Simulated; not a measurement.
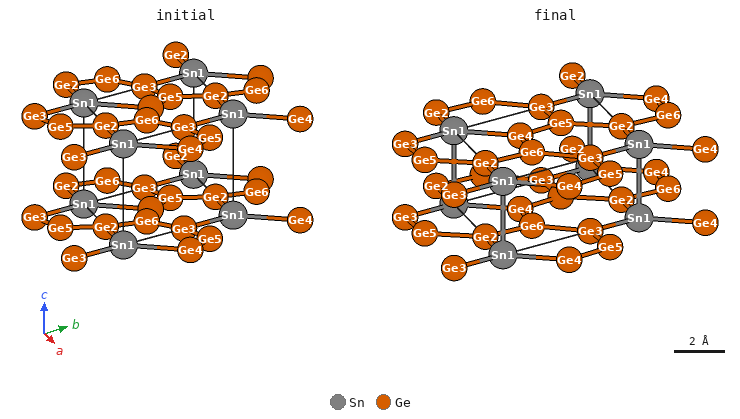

The structure of crystalline SnGe$_{5}$ (a generated structure, set up in P-62m) (coarse preliminary run) before (left) and after (right) a relaxation, at one scale.

A ball-and-stick model of the cell of the calculation, seen slightly off an axis.

The calculation used DFT PBE, scalar-relativistic, plane waves, PAW. Set-up: plane-wave cutoff 420 eV; k-point mesh 3 × 3 × 4; occupations gaussian; smearing width 0.1 eV; no spin polarisation; cell and atoms relaxed; force threshold 0.04 eV/Å; at most 70 steps.

Question: Describe what moved and what it gained.

Answer: The largest moves relative to the cell, 0.69 Å, are those of Ge2, Ge3 and Ge4. Ge3 goes along +b. Sn stays in place. The volume changes by +11.6 %, with a = b 6.202 → 7.691 Å (+24.0 %), c 4.213 → 3.058 Å (−27.4 %). Near-neighbour distances that change, for instance: Sn1–Sn1 4.213 → 3.058 Å, Ge2–Ge5 1.819 → 2.474 Å, Sn1–Ge2 2.780 → 2.755 Å. Among the angles between lasting bonds that change: Ge5–Ge2–Ge6 159.7° → 127.7°, Sn1–Ge2–Ge5 100.2° → 116.2°. The space group stays P-62m (No. 189). After 17 accepted moves (19 points after the start) the energy has fallen by 3598 meV per atom. Largest force component: 7 eV/Å at the start, 0.026 eV/Å at the end. The pressure goes from 72.23 to −0.04 GPa. The SCF was repeated twice at an unchanged geometry on a basis and grid sized afresh for the cell, which shifted the energy by 37.7 meV per atom at most. The run took 2.1 min on 1 thread of Intel(R) Xeon(R) Platinum 8259CL CPU @ 2.50GHz (Skylake/Cascade Lake), with other jobs on the host, peak memory 0.5 GiB.

Limits of the set-up: the k-point mesh may be coarse for a cell with partly filled bands.
